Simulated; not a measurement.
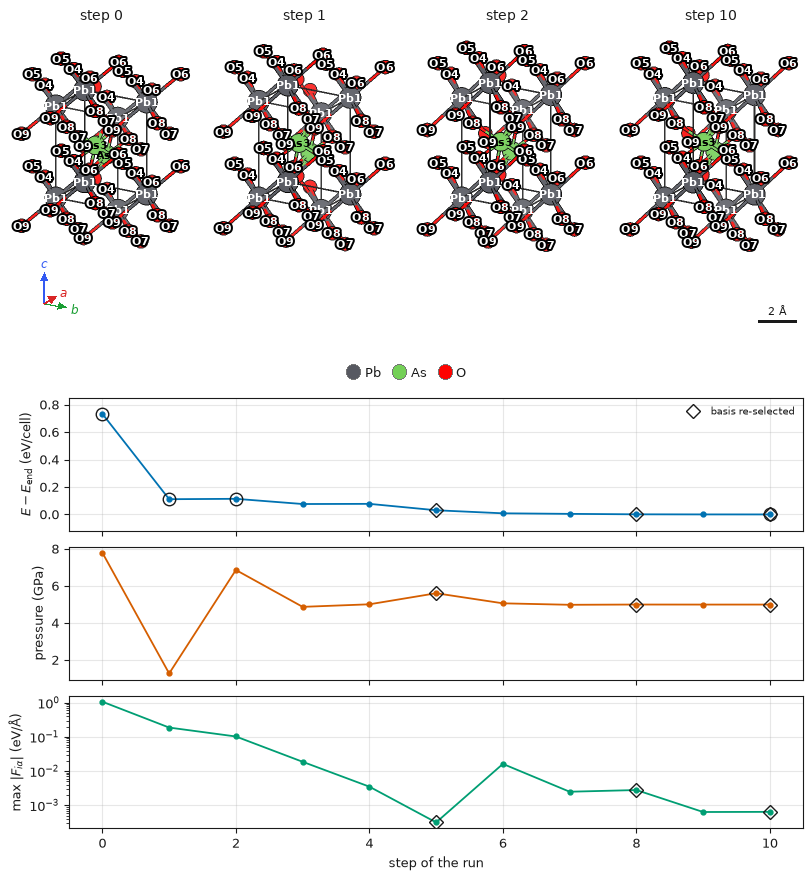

Frames of a relaxation of solid As₂PbO₆ (a generated structure, set up in P-31m), marked on the history of the run. A ball-and-stick model of the cell of the calculation, seen from a free direction.

The start is a swapped structure.

Computed with an electronic-structure code, DFT, PAW plane waves, PBE.

Input
```yaml
crystal:
  lattice:
    - [4.982707, 0.0, 0.0]
    - [-2.491354, 4.315153, 0.0]
    - [0.0, 0.0, 5.02307]
  atoms:
    - { symbol: Pb, position: [0.0, 0.0, 0.0] }
    - { symbol: As, position: [0.3333, 0.6667, 0.5] }
    - { symbol: As, position: [0.6667, 0.3333, 0.5] }
    - { symbol: O, position: [0.6243, 0.0, 0.2913] }
    - { symbol: O, position: [0.0, 0.6243, 0.2913] }
    - { symbol: O, position: [0.3757, 0.3757, 0.2913] }
    - { symbol: O, position: [0.0, 0.3757, 0.7087] }
    - { symbol: O, position: [0.3757, 0.0, 0.7087] }
    - { symbol: O, position: [0.6243, 0.6243, 0.7087] }
  symmetry: { tolerance: 0.0003 }
kpoints:
  mp_grid: { grid: [6, 6, 5], shift: [0, 0, 0] }
magnetization:
  spin_polarized: false
scf:
  occupations: { method: gaussian, width: 0.2144 }
  lower_state_search: "off"
hamiltonian:
  pseudopotentials: { kind: paw }
  xc: pbe
basis:
  ecutwfc: 420
  fft_grid_basis: typed
relax:
  max_steps: 60
  cell: { p_target: 5.0 }
output:
  forces: true
  stress: true
  eigenvalues: true
  bader: true
  populations: true
  elf: true
  write_potential: true
  volumetric_format: npy
  dos:
    e_range: [-12, 8]
    de: 0.05
    projected: { site_lists: { As: [As], O: [O], Pb: [Pb] } }
checkpoint:
  read: saved_state
```

Launched with:
```bash
dft run input.yaml --threads 2 --pin off --max-ram 3584MiB --backend cpu --events-out ev --progress --plain --runs-dir out
```

**Describe the path.**

Over 7 accepted moves (10 points after the start) the energy falls by 0.733 eV per cell of the calculation. With the target pressure of 5 GPa, the enthalpy E + pV changes by −0.549 eV per cell of the calculation. The largest force component goes from 1.1 to 0.00064 eV/Å. The pressure goes from 7.79 to 4.99 GPa. The SCF was repeated 3 times at an unchanged geometry on a basis and grid sized afresh for the cell, which shifted the energy by 46.7 meV per cell of the calculation at most. The largest moves relative to the cell, 0.094 Å, are those of O4, O5, O6, O7, O8 and O9. O4 goes along [−2 0 3]. As and Pb stay in place. The drawn cell changes as follows: a = b 4.983 → 4.922 Å (−1.2 %), c 5.023 → 5.428 Å (+8.1 %); the volume changes by +5.5 %. Near-neighbour distances that change, for instance: Pb1–O4 2.376 → 2.523 Å, As2–O4 1.885 → 1.856 Å. Among the angles between lasting bonds that change: O4–Pb1–O7 93.9° → 98.7°, O4–Pb1–O5 86.1° → 81.3°, O4–As2–O9 96.4° → 99.5°. The space group stays P-31m (No. 162). From step 0 to 1: O atoms move most (0.08 Å), volume +6.3 %, energy −0.622 eV per cell of the calculation. From step 1 to 2: O atoms move most (0.02 Å), volume −2.1 %, energy +2.8 meV per cell of the calculation. From step 2 to 10: volume +1.3 %, energy −0.114 eV per cell of the calculation.

| step | E − E(0), meV/atom | largest force component, eV/Å | pressure, GPa | volume, Å³/atom | note |
| --- | --- | --- | --- | --- | --- |
| 0 | 0.00 | 1.0714 | 7.79 | 12.000 |  |
| 1 | -69.13 | 0.1880 | 1.27 | 12.762 |  |
| 2 | -68.82 | 0.1030 | 6.86 | 12.489 |  |
| 3 | -73.03 | 0.0187 | 4.87 | 12.568 |  |
| 4 | -72.90 | 0.0035 | 5.01 | 12.563 |  |
| 5 | -78.09 | 0.0003 | 5.60 | 12.563 | same geometry, new basis |
| 6 | -80.56 | 0.0162 | 5.06 | 12.636 |  |
| 7 | -81.01 | 0.0025 | 4.98 | 12.652 |  |
| 8 | -81.37 | 0.0028 | 4.99 | 12.652 | same geometry, new basis |
| 9 | -81.45 | 0.0006 | 4.99 | 12.654 |  |
| 10 | -81.47 | 0.0006 | 4.99 | 12.654 | same geometry, new basis |

Time and hardware: the run behind this (9 atoms in its input) needed 1.9 min of wall time on 2 threads (processor not recorded). The program was a development build.
